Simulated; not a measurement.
TiSi₂: geometry relaxation (part 2 of 2)

Continued. System: TiSi₂ (P4mm, 3 atoms in the cell). Method: DFT PBE, scalar-relativistic, plane waves, PAW, no spin polarisation; cutoff 420 eV, 14×14×10 k-mesh, Gaussian smearing of 0.1 eV. The structure was made by a generator, so it may or may not be a known phase.

Geometry of the input (Å; fractional positions):
```
3.2247  0.0000  0.0000
0.0000  3.2247  0.0000
0.0000  0.0000  5.1349
Ti 0.5000  0.5000  0.2860
Si 0.5000  0.5000  0.7926
Si 0.0000  0.0000  0.0256
```

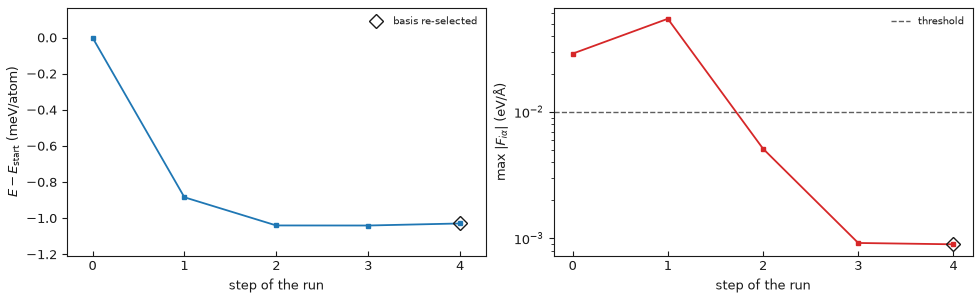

Progress of the relaxation, step by step (the first geometry is step 0 here and step 1 in the log).

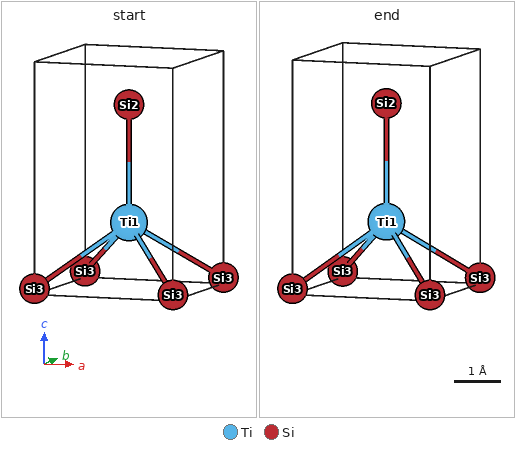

Before (left) and after (right) the relaxation, at one scale (ball-and-stick view of the cell of the calculation, seen slightly off an axis). The energy falls by 1.0 meV per atom in 3 geometry steps. The largest force component goes from 0.029 to 0.0009 eV/Å. Pressure: −0.10 GPa at the start and −0.02 GPa at the end. Ti1 moves most relative to the cell: 0.007 Å. By element the largest moves are Ti 0.007 Å, Si 0.004 Å. Cell: a = b 3.225 → 3.203 Å (−0.7 %), c 5.135 → 5.175 Å (+0.8 %). Volume −0.6 %. Among the contacts that change: Ti1–Si2 2.534 → 2.565 Å, Si2–Si3 2.575 → 2.566 Å. The space group stays P4mm (No. 99). A last SCF at the same geometry on a re-selected plane-wave basis shifts the energy by +0.0 meV per atom. (Atoms are counted from 1 in the order of the input.)

```
basis re-selected at this cell: Δ(F+E_penalty+E_count) = +3.397e-5 eV, ΔP = -0.001 GPa vs the last step (what re-selecting the basis moved, of the pressure what is left beyond the Pulay correction that the steps carried, after the strain that the cell walked since its last selection, with what the two solves' SCF thresholds leave and, on support functions, any second-order correction that the steps lacked; it is no measure of the basis error at this ecutwfc). This SCF's stress stands 2.85e-2 GPa from its target on what of the cell is left free (relax.cell.stress_tol is 5.00e-2 GPa) and its largest allowed force component is 8.99e-4 eV/Å (relax.f_tol is 1.00e-2 eV/Å): within both
SCF converged after 8 iterations
Free energy (F): -3770.744871 eV
Harris-Foulkes:  -3770.744871 eV  (|F-HF|=9.09e-13)
Internal energy: -3770.730436 eV  (E = F + TS)
E sigma→0 (E₀):  -3770.737654 eV
Entropy (-TS):   -0.014435 eV (-4.812 meV/atom)
Fermi energy:    9.429320 eV
--- Per-component energies (eV) ---
  E_band       = -172.413511
  E_kinetic    = 353.912184
  E_local      = -1256.194481  (includes V_loc(G=0)·N_el)
  E_nonlocal   = 60.453527
  E_hartree    = 530.753076
  E_xc         = -208.598218
  E_vxc        = -216.407366  (∫ρ·V_xc dr)
  E_paw        = -2072.844610  (= ΣΔE_a)
  E_vpaw       = -175.683677  (= ΣTr[D̂ρ^β])
  E_aug_tail   = 0.000152  (compensation charges beyond the density's cutoff)
  E_ewald      = -1178.212065
  E_smearing   = -0.014435  (= −TS)
  E_closure    = -0.000000  (closes the sum)
  Σ components = -3770.744871   (vs F -3770.744871, Δ=0.00e0)
--- Forces (eV/Å), atoms counted from 1 ---
  atom   1  Ti    -0.00000000    -0.00000000    -0.00073895
  atom   2  Si    -0.00000000    -0.00000000    -0.00016036
  atom   3  Si    -0.00000000    -0.00000000     0.00089944
  max |Σ_I F_I| component: 1.33e-7 eV/Å
--- Stress (GPa, compression-positive) ---
       -0.015794       0.000000       0.000000
        0.000000      -0.015794      -0.000000
        0.000000      -0.000000      -0.028485
  P = ⅓ Tr σ = -0.0200 GPa (-0.200 kbar)
--- Band table (eV; the first three rows and the last of 216) ---
  k-point 0: bands = ["-47.4406", "-23.7717", "-23.6355", "-23.6355", "-2.6375", "3.6504", "6.0629", "8.5470", "9.1106", "9.1106", "10.0164", "11.3781", "11.4023", "11.4023"]
  k-point 1: bands = ["-47.4406", "-23.7719", "-23.6355", "-23.6355", "-2.6136", "3.4739", "6.2172", "8.5550", "9.0707", "9.0707", "10.1520", "11.3787", "11.4982", "11.4982"]
  k-point 2: bands = ["-47.4406", "-23.7724", "-23.6355", "-23.6355", "-2.5488", "3.0857", "6.5407", "8.5761", "8.9760", "8.9760", "10.5473", "11.3801", "11.7519", "11.7519"]
  k-point 215: bands = ["-47.4150", "-23.7651", "-23.7651", "-23.7398", "3.4981", "4.0219", "4.1985", "4.1985", "7.5388", "7.5691", "9.8728", "9.8728", "10.9457", "10.9457"]
--- Relaxed structure (4 steps of the walk, 4 accepted, 1 SCFs on fresh bases) ---
  F+E_penalty+E_count = -3770.74487145 eV   max|allowed force component| = 8.994e-4 eV/Å   (the final SCF, on the basis selected at the relaxed cell)
  cell:  # Å, volume = 53.0727 Å³
    - [3.202535012283541, 0.0, 3.9582810297003384e-33]
    - [0.0, 3.202535012283541, 0.0]
    - [6.302921991718056e-33, 0.0, 5.174680209276912]
  atoms:
    - { symbol: Ti, position: [0.5, 0.5, 0.2873728756010067] }
    - { symbol: Si, position: [0.5, 0.5, 0.7917788395488599] }
    - { symbol: Si, position: [-2.9861848472429227e-34, 0.0, 0.025058214850133282] }
```

Trajectory as extended XYZ (Å, eV, eV/Å), 5 frames, from step=1 to step=5:
```
3
Lattice="3.2247 0.0000 0.0000 0.0000 3.2247 0.0000 0.0000 0.0000 5.1349" Properties=species:S:1:pos:R:3:forces:R:3 step=1 energy=-3770.74178 pressure_GPa=-0.10
Ti    1.6124    1.6124    1.4686    0.0000   0.0000   0.0289
Si    1.6124    1.6124    4.0698    0.0000   0.0000  -0.0107
Si    0.0000    0.0000    0.1316    0.0000   0.0000  -0.0182
3
Lattice="3.2103 0.0000 0.0000 0.0000 3.2103 0.0000 0.0000 0.0000 5.1639" Properties=species:S:1:pos:R:3:forces:R:3 step=2 energy=-3770.74444 pressure_GPa=-0.03
Ti    1.6052    1.6052    1.4783    0.0000   0.0000   0.0545
Si    1.6052    1.6052    4.0919    0.0000   0.0000  -0.0380
Si    0.0000    0.0000    0.1318    0.0000   0.0000  -0.0165
3
Lattice="3.2024 0.0000 0.0000 0.0000 3.2024 0.0000 0.0000 0.0000 5.1726" Properties=species:S:1:pos:R:3:forces:R:3 step=3 energy=-3770.74490 pressure_GPa=0.03
Ti    1.6012    1.6012    1.4866    0.0000   0.0000  -0.0021
Si    1.6012    1.6012    4.0951    0.0000   0.0000   0.0051
Si    0.0000    0.0000    0.1300    0.0000   0.0000  -0.0030
3
Lattice="3.2025 0.0000 0.0000 0.0000 3.2025 0.0000 0.0000 0.0000 5.1747" Properties=species:S:1:pos:R:3:forces:R:3 step=4 energy=-3770.74491 pressure_GPa=-0.02
Ti    1.6013    1.6013    1.4871    0.0000   0.0000  -0.0007
Si    1.6013    1.6013    4.0972    0.0000   0.0000  -0.0002
Si    0.0000    0.0000    0.1297    0.0000   0.0000   0.0009
3
Lattice="3.2025 0.0000 0.0000 0.0000 3.2025 0.0000 0.0000 0.0000 5.1747" Properties=species:S:1:pos:R:3:forces:R:3 step=5 energy=-3770.74487 pressure_GPa=-0.02
Ti    1.6013    1.6013    1.4871    0.0000   0.0000  -0.0007
Si    1.6013    1.6013    4.0972    0.0000   0.0000  -0.0002
Si    0.0000    0.0000    0.1297    0.0000   0.0000   0.0009
```

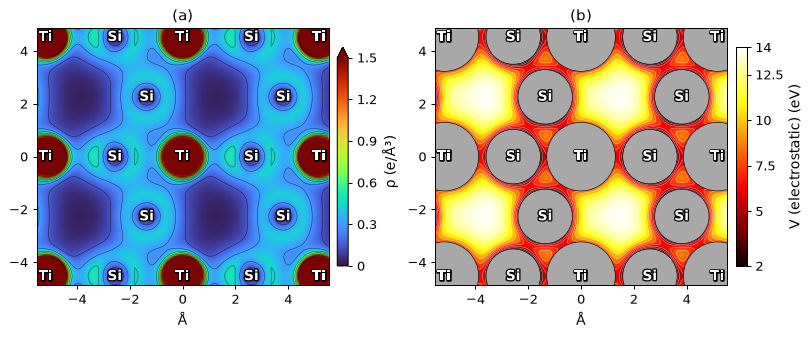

(a) valence electron density; (b) electrostatic potential (local pseudopotential plus Hartree) felt by an electron on the (11̄0) plane of the conventional cell. Grey discs, where drawn, cover atomic cores. Ti–Si (2.56 Å): the density is about 0.34 e/Å³ at the midpoint. Si–Si (2.57 Å): ρ is about 0.37 e/Å³ halfway, a local maximum along the line. Ti–Si (2.61 Å): the density is about 0.34 e/Å³ at the midpoint. Away from the nuclei the density in this plane falls to 0.03 e/Å³ at its lowest. Outside the cores the potential energy rises away from the atoms and is highest about 2.2 Å from the nearest atoms; outside the discs it spans about 11 eV, and its zero is arbitrary. The fields are those of the smooth PAW valence density.

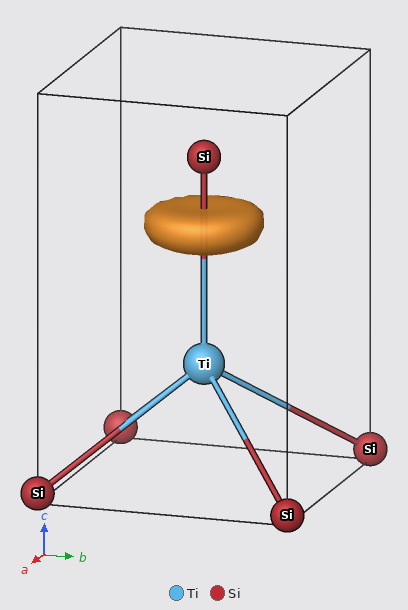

Isosurface of the ELF at 0.85 (orange), seen slightly off an axis. Core shells and regions of very low density are left out. Sticks mark near contacts. The outline is the cell set on symmetry axes. Values along some short contacts: Ti–Si (2.56 Å): the ELF is about 0.40 at the midpoint. Si–Si (2.57 Å): the ELF peaks at about 0.75 between the atoms (a covalent bond).

Summary:

```tsv
quantity	value
outcome	converged
space group (tolerance 0.01 Å)	P4mm (99)
electrons treated	20
free energy	−3770.7449 eV
Fermi energy	9.429 eV
gap on the k-point mesh	none (metallic)
pressure	−0.02 GPa
final volume	53.07 Å³
largest force (length of the vector) at the end	0.001 eV/Å
final cell	a = 3.203 Å, b = 3.203 Å, c = 5.175 Å, α = 90.00°, β = 90.00°, γ = 90.00°
hardware	1 thread of Arm Neoverse V1, 24 GiB of memory available, shared host
wall time	97 s
peak memory	0.49 GiB
```
